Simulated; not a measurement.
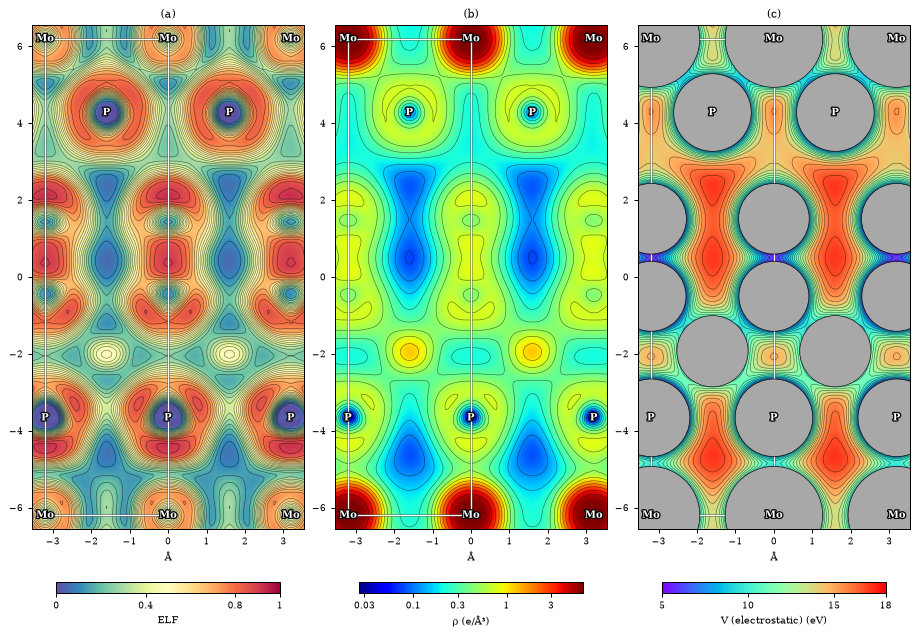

Figure 1: MoP2. (a) electron localisation function; (b) valence charge density (pseudo); (c) electrostatic potential (local pseudopotential plus Hartree) felt by an electron on the (011) plane of the conventional cell. Grey discs cover the atomic cores in the potential map.

Space group Cmc2₁; a generated structure, not necessarily the stable one; changed on purpose from its base cell (volume × 1.03, shape and atoms relaxed); computed pressure about −5 GPa in this cell; computed without spin polarisation.

All numbers below come from DFT PBE, scalar-relativistic, plane waves, PAW.

The density is the valence pseudo-density of a PAW calculation; it isn't the true density close to the nuclei.

### What does the map show?

Atoms in the plane: Mo and P. Atoms just off the plane (Mo, 0.9 Å away and P, 0.4 Å away) can leave unmarked features too. Mo–P (2.51 Å): the density is about 0.51 e/Å³ at the midpoint; the ELF peaks at about 0.85 in the valence shell of P, 0.8 Å from its nucleus, and is about 0.50 at the midpoint. Between the atoms the lowest density in this plane is 0.08 e/Å³. The features right at Mo lie inside the PAW spheres, where the map follows smoothed inner orbitals and isn't to be read closely. Outside the cores the potential energy rises away from the atoms and is highest about 1.9 Å from the nearest atoms; its zero is arbitrary.

Cost: the PBE fixed-volume relaxation behind this (6 atoms in its input) needed 2.8 min of wall time on one thread of Intel Xeon at 2.7 GHz, with a peak memory of 0.58 GiB. Command: `dft run input.yaml --threads 1 --pin off --max-ram 2560MiB --backend cpu --events-out ev --progress --plain --runs-dir out`. The host was shared, and the program was a development build.
